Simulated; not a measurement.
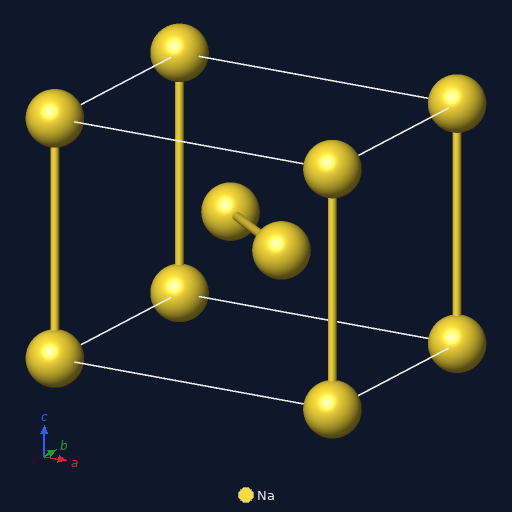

System: Na, space group P6/mmm (No. 191). The picture shows the conventional cell.

Starting cell:
```
Na
1.0
     5.98601    0.00000    0.00000
    -2.99300    5.18403    0.00000
     0.00000    0.00000    3.54027
Na
3
Direct
  0.00000 0.00000 0.00000
  0.33333 0.66667 0.50000
  0.66667 0.33333 0.50000
```

Computed with an electronic-structure code: plane-wave DFT, scalar-relativistic PAW made under PBE with cores redone for the functional, no dispersion; the given relaxed cell is scaled uniformly, energy at zero smearing counts from the unscaled cell, pressure at the given Fermi-Dirac smearing is positive in compression. Level: PBEsol, no spin polarisation.

- wave cutoff: 420 eV
- smearing width: 0.1 eV
- k mesh: 7×7×10

V(given) is 36.62 Å³/atom.

What does the calculation give for the energy change per atom and pressure against V/V(given)? The V/V(given) takes the values 0.88, 0.92, 0.96, 1.00, 1.04, 1.08, 1.12.

A third-order Birch–Murnaghan fit gives V0 = 36.57 Å³/atom, B0 = 7.7 GPa and B′ = 3.6. The energy change per atom is 15.10 meV at V/V(given) 0.88 and 10.84 meV at 1.12; the lowest computed point is at V/V(given) 1.00 (0.00 meV). The pressure falls from 1.25 GPa at V/V(given) 0.88 to −0.70 GPa at 1.12, and changes sign near 1.00.

```
V/V(given)  energy change per atom (meV)  pressure (GPa)
      0.88                         15.10            1.25
      0.92                          6.20            0.75
      0.96                          1.41            0.34
      1.00                          0.00            0.01
      1.04                          1.41           -0.27
      1.08                          5.15           -0.51
      1.12                         10.84           -0.70
```

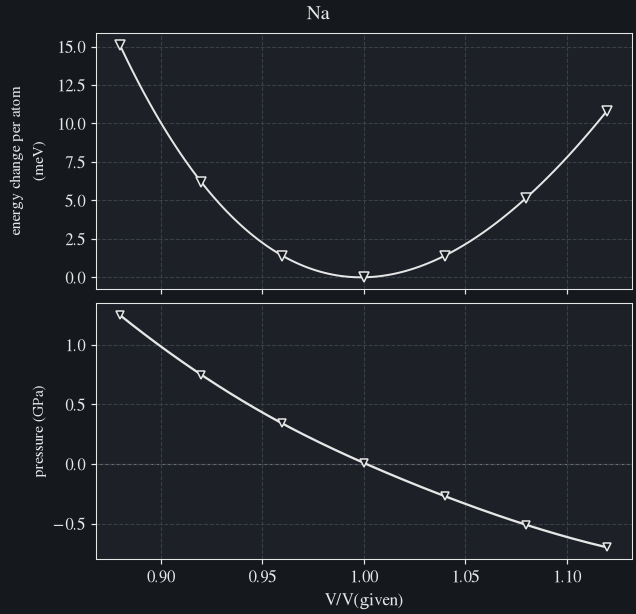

Run times: 7 timed runs behind this (PBEsol equation of state; inputs of 3 atoms) needed 1.5 to 2.9 s of wall time each (median 1.8 s), on 2 threads (processor not recorded). The program was a development build.
